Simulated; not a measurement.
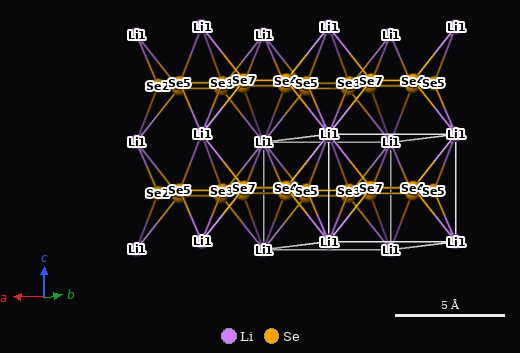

Crystalline LiSe$_{6}$ (a generated structure, set up in P6/mmm) (coarse preliminary run), before the relaxation. A ball-and-stick model of the cell of the calculation, repeated 2 × 1 × 2 with one cell outlined, seen from a free direction.

These are results of DFT PBE, scalar-relativistic, plane waves, PAW, not measurements.

Input file:
```yaml
crystal:
  lattice:
    - [5.84249614, 0.0, 0.0]
    - [-2.92124807, 5.05975008, 0.0]
    - [0.0, 0.0, 4.95067308]
  atoms:
    - { symbol: Li, position: [0.0, 0.0, 0.0] }
    - { symbol: Se, position: [0.0, 0.33361241, 0.5] }
    - { symbol: Se, position: [0.66638759, 0.66638759, 0.5] }
    - { symbol: Se, position: [0.33361241, 0.0, 0.5] }
    - { symbol: Se, position: [0.0, 0.66638759, 0.5] }
    - { symbol: Se, position: [0.33361241, 0.33361241, 0.5] }
    - { symbol: Se, position: [0.66638759, 0.0, 0.5] }
basis:
  ecutwfc: 420
kpoints:
  mp_grid: { grid: [3, 3, 4] }
hamiltonian:
  xc: pbe
scf:
  occupations: { method: gaussian, width: 0.1 }
  lower_state_search: "off"
output:
  forces: true
  stress: true
  eigenvalues: true
relax:
  adjacent_minimum: "off"
  f_tol: 0.04
  max_steps: 70
  cell: { stress_tol: 0.4 }
```

Run as
```bash
dft run input.yaml --threads 1 --pin off --max-ram 2048MiB --backend cpu --events-out ev --progress --plain --runs-dir out
```

Where does the relaxation end?

Answer. The largest moves relative to the cell, 0.23 Å, are those of Se2, Se3, Se4, Se5, Se6 and Se7. Se3 goes along [1 1 0]. Li stays in place. The volume changes by +57.0 %, with a = b 5.842 → 8.082 Å (+38.3 %), c 4.951 → 4.063 Å (−17.9 %). Some distances before and after: Se2–Se5 1.944 → 3.154 Å, Se2–Se6 1.949 → 2.464 Å, Li1–Se2 3.151 → 3.193 Å. Near contacts open: Se2–Se5 (1.94 → 3.15 Å), Se3–Se6 (1.94 → 3.15 Å), Se4–Se7 (1.94 → 3.15 Å). The space group stays P6/mmm (No. 191). After 15 accepted moves (17 points after the start) the energy has fallen by 4522 meV per atom. The largest force component goes from 0.29 to 0.0021 eV/Å. The pressure goes from 101.17 to 0.03 GPa. At 2 points the geometry stayed and the basis and grid were re-selected for the new cell (energy shift of 89.7 meV per atom at most each time).

History of the run:

| step | E − E(0), meV/atom | largest force component, eV/Å | pressure, GPa | volume, Å³/atom | note |
| --- | --- | --- | --- | --- | --- |
| 0 | 0.00 | 0.2876 | 101.17 | 20.907 |  |
| 1 | -1612.84 | 0.1801 | 65.79 | 22.991 |  |
| 2 | -2714.64 | 0.0909 | 42.20 | 25.104 |  |
| 3 | -3459.13 | 0.0382 | 25.73 | 27.295 |  |
| 4 | -3937.56 | 0.3990 | 15.44 | 29.439 |  |
| 5 | -4205.18 | 0.4830 | 6.37 | 31.506 |  |
| 6 | -4310.70 | 0.6184 | 1.27 | 31.760 |  |
| 7 | -4345.83 | 0.5995 | -0.40 | 30.871 |  |
| 8 | -4369.25 | 0.4991 | -0.77 | 29.525 |  |
| 9 | -4379.63 | 0.2304 | -2.14 | 29.995 |  |
| 10 | -4385.73 | 0.0374 | -0.57 | 28.759 |  |
| 11 | -4385.96 | 0.0578 | 0.76 | 28.771 |  |
| 12 | -4386.80 | 0.0022 | -0.02 | 28.920 |  |
| 13 | -4476.49 | 0.0243 | 3.75 | 28.920 | same geometry, new basis |
| 14 | -4508.87 | 0.0357 | 1.78 | 30.510 |  |
| 15 | -4521.31 | 0.0917 | -0.13 | 32.545 |  |
| 16 | -4521.91 | 0.0023 | 0.03 | 32.828 |  |
| 17 | -4522.02 | 0.0021 | 0.03 | 32.828 | same geometry, new basis |

The structure at the end:

```
Li Se
1.0
     8.08159    0.00000    0.00000
    -4.04080    6.99886    0.00000
     0.00000    0.00000    4.06270
Li Se
1 6
Direct
  0.00000 0.00000 0.00000
  0.00000 0.30487 0.50000
  0.69513 0.69513 0.50000
  0.30487 0.00000 0.50000
  0.00000 0.69513 0.50000
  0.30487 0.30487 0.50000
  0.69513 0.00000 0.50000
```

The end point in the same view:

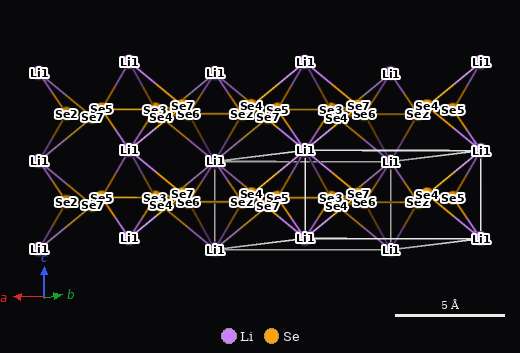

Time and hardware: the PBE cell relaxation behind this (7 atoms in its input) took 1.9 min of wall time on one thread of Intel Xeon Platinum 8259CL (Skylake/Cascade Lake), with a peak memory of 0.57 GiB. The host was shared, so the time is rough. The program was a development build.
